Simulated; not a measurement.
System: NaF, space group P6_3/mmc (No. 194) (cell built by us, not taken from a database).

Starting cell:
```cif
data_structure
_symmetry_space_group_name_H-M 'P 1'
_symmetry_Int_Tables_number 1
_cell_length_a 3.8930
_cell_length_b 3.8930
_cell_length_c 4.5844
_cell_angle_alpha 90.000
_cell_angle_beta 90.000
_cell_angle_gamma 120.000
_cell_volume 60.17
loop_
_atom_site_label
_atom_site_type_symbol
_atom_site_fract_x
_atom_site_fract_y
_atom_site_fract_z
_atom_site_occupancy
Na1 Na 0.33333 0.66667 0.25000 1
Na2 Na 0.66667 0.33333 0.75000 1
F1 F 0.66667 0.33333 0.25000 1
F2 F 0.33333 0.66667 0.75000 1
```

Calculation: perturbation theory at the zone centre of a relaxed insulator, optical modes (intensities summed over a level), dielectric tensors and Born charges, a negative frequency is imaginary, spin-unpolarised plane waves. Level: PBEsol.

| setting | value |
| --- | --- |
| periodic directions | 3 |
| potentials | PAW |
| wave cutoff | 420 eV |
| k mesh | 6×6×6 |

What does the calculation give for the infrared spectrum of the zone-centre phonons?

The strongest infrared line is at 270.6 cm⁻¹, followed by 250.8 (57 % of it).

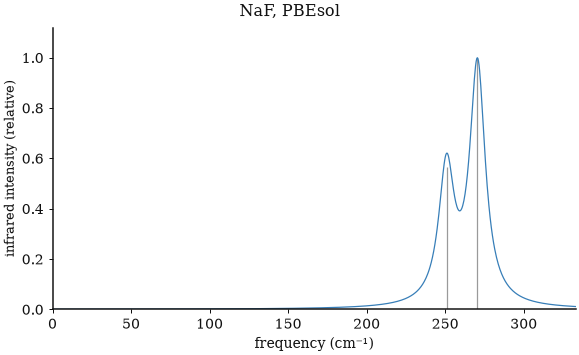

Lines are broadened by Lorentzians of 12 cm⁻¹ full width; the spectrum is scaled to its strongest line. These are zero-field (TO) frequencies; inactive modes don't show.

The PBEsol phonon run behind this took 66 s of wall time on 2 threads (processor not recorded). Launch command: `dft run input.yaml --threads 2 --pin off --max-ram 2211MiB --backend cpu --events-out ev --progress --plain --runs-dir out`. The program was a development build.
